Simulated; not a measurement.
System: LiWO₃, space group Pm-3m (No. 221) (cell built by us, not taken from a database).

Input file:
```
crystal:
  lattice:
    - [3.8893489958, 0.0, 0.0]
    - [0.0, 3.8893489958, 0.0]
    - [0.0, 0.0, 3.8893489958]
  atoms:
    - { symbol: Li, position: [0.0, 0.0, 0.0] }
    - { symbol: W, position: [0.5, 0.5, 0.5] }
    - { symbol: O, position: [0.5, 0.5, 0.0] }
    - { symbol: O, position: [0.0, 0.5, 0.5] }
    - { symbol: O, position: [0.5, 0.0, 0.5] }
basis:
  ecutwfc: 420
kpoints:
  mp_grid: { grid: [10, 10, 10] }
hamiltonian:
  xc: pbe
scf:
  occupations: { method: fermi_dirac, width: 0.15 }
output:
  eigenvalues: true
phonons:
  method: dfpt
  eigenvectors: true
```

Computed with an electronic-structure code: harmonic phonon frequencies at the zone centre with atoms at rest in the given cell, without the long-range term of polar modes, the three translations left out, imaginary frequencies are negative; plane waves with PAW datasets, Γ-centred k mesh. Level: PBE, no spin polarisation.

wave cutoff 420 eV; k mesh 10×10×10; occupations Fermi–Dirac; smearing width 0.15 eV; pressure 0 GPa; phonon method linear response.

Predict the zone-centre optical phonon frequencies (the three acoustic modes are left out).

Three modes are imaginary, the softest at 189.8i cm⁻¹, so the structure is dynamically unstable. The highest mode lies at 667.6 cm⁻¹. The optical modes lie at 189.8i (×3), 299.7 (×3), 350.9 (×3), 667.6 (×3) cm⁻¹.

| frequency (cm⁻¹) |
| --- |
| −189.8 |
| −189.8 |
| −189.8 |
| 299.7 |
| 299.7 |
| 299.7 |
| 350.9 |
| 350.9 |
| 350.9 |
| 667.6 |
| 667.6 |
| 667.6 |

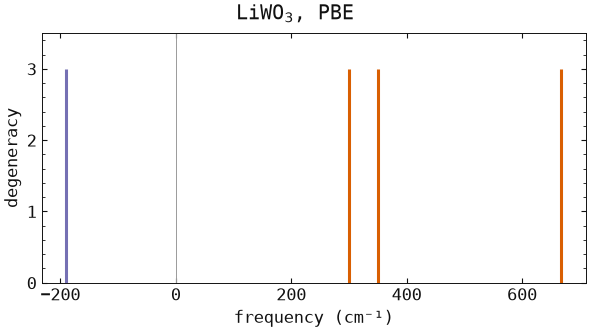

Imaginary frequencies are drawn as negative.

Keep in mind: metal sensitive to the k mesh; no spin polarisation, a magnetic state may lie lower.

Timing: the PBE phonon run behind this took 2.2 min of wall time on one thread (processor not recorded). The program was a development build.
